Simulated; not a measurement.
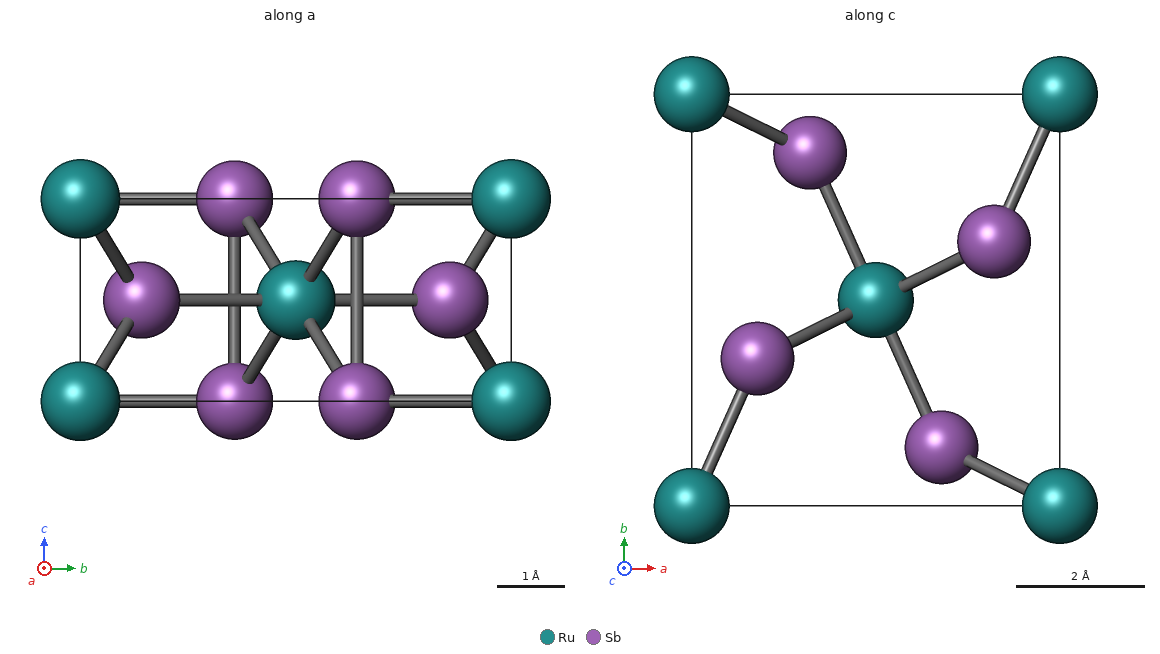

The image is a ball-and-stick drawing of a crystal, viewed along the a axis and along the c axis. The parallelepiped is the conventional unit cell.

Sb2Ru, space group Pnnm (No. 58), a = 5.80 Å, b = 6.48 Å, c = 3.04 Å, α = 90.00°, β = 90.00°, γ = 90.00°.

Run with DFT, PAW plane waves, r2SCAN, spin-orbit and these settings: plane-wave cutoff 500 eV, k-grid 3×3×6, cold smearing of 0.061 eV, spinor wavefunctions.

**Metal or not?**

A semiconductor at this level, with a gap of 0.46 eV on the k-mesh (the true edges may lie between mesh points, so the gap can be somewhat smaller).

The cell started as a generated cell, made by putting these elements into a known structure type (the compound may or may not exist in this form). What is shown is the relaxed result from DFT, PAW plane waves, r2SCAN, spin-orbit.

At this level of theory the cell isn't at rest (compressed, at 20 GPa), so its distances can differ from those at equilibrium, the more so the softer the solid.

Cost: the run behind this (6 atoms in its input) needed 49 min of wall time on 2 threads (processor not recorded). The command was `dft run input.yaml --threads 2 --pin off --max-ram 2560MiB --backend cpu --events-out ev --progress --plain --runs-dir out`. The program was a development build.
